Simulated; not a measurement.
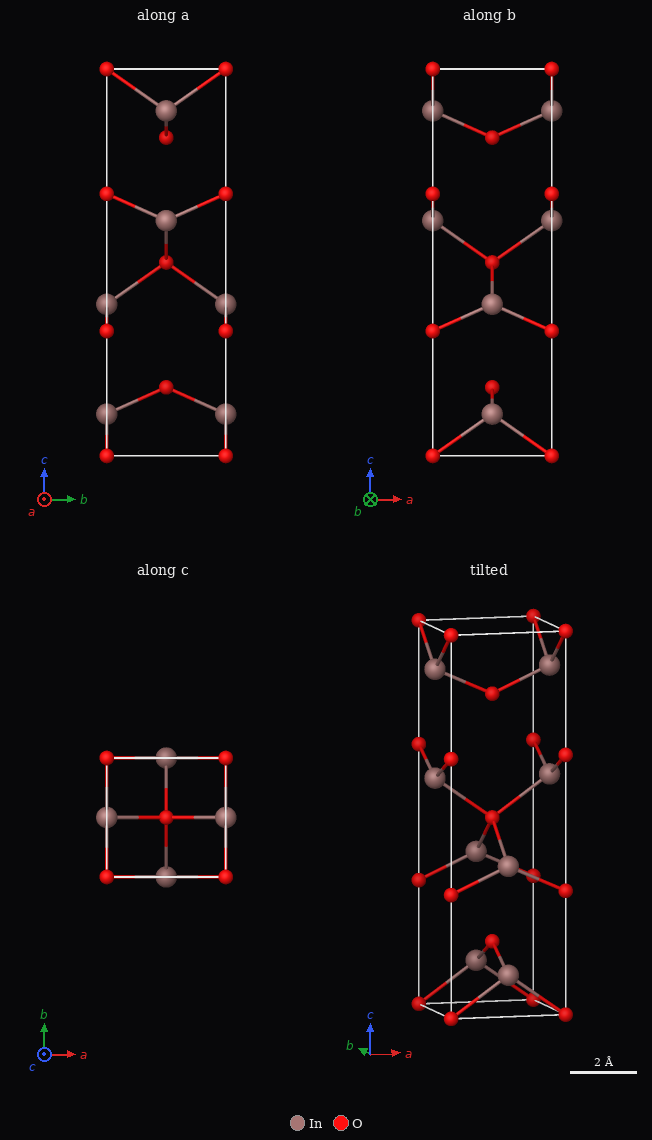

The crystal in a ball-and-stick representation, seen along the a axis, along the b axis, along the c axis and slightly off an axis. The frame is the conventional unit cell; atoms at its boundary are shown with their periodic copies.

Lattice parameters: a = 3.6456 Å, b = 3.6456 Å, c = 11.8534 Å, α = 90.000°, β = 90.000°, γ = 90.000°.

### Record the structure as a CIF with its space group and independent sites, with free fractional coordinates to two decimals.

```cif
data_structure
_symmetry_space_group_name_H-M 'I -4 m 2'
_symmetry_Int_Tables_number 119
_cell_length_a 3.6456
_cell_length_b 3.6456
_cell_length_c 11.8534
_cell_angle_alpha 90.000
_cell_angle_beta 90.000
_cell_angle_gamma 90.000
_cell_volume 157.53
loop_
_atom_site_label
_atom_site_type_symbol
_atom_site_symmetry_multiplicity
_atom_site_Wyckoff_symbol
_atom_site_fract_x
_atom_site_fract_y
_atom_site_fract_z
_atom_site_occupancy
In1 In 4 f 0.50 0.00 0.39 1
O1 O 4 e 0.00 0.00 0.32 1
O2 O 2 a 0.00 0.00 0.00 1
```

The structure was taken from a random cell made by a generator, so it need not be a real form of the compound. The structure drawn was relaxed with DFT PBE, scalar-relativistic, plane waves, PAW.

Run time: the PBE cell relaxation behind this (5 atoms in its input) took 2.2 min on one thread of Intel Xeon 6975P-C (Granite Rapids), with a peak memory of 0.68 GiB. Command: `dft run input.yaml --threads 1 --pin off --max-ram 2560MiB --backend cpu --events-out ev --progress --plain --runs-dir out`. The host was shared, and the program was a development build.
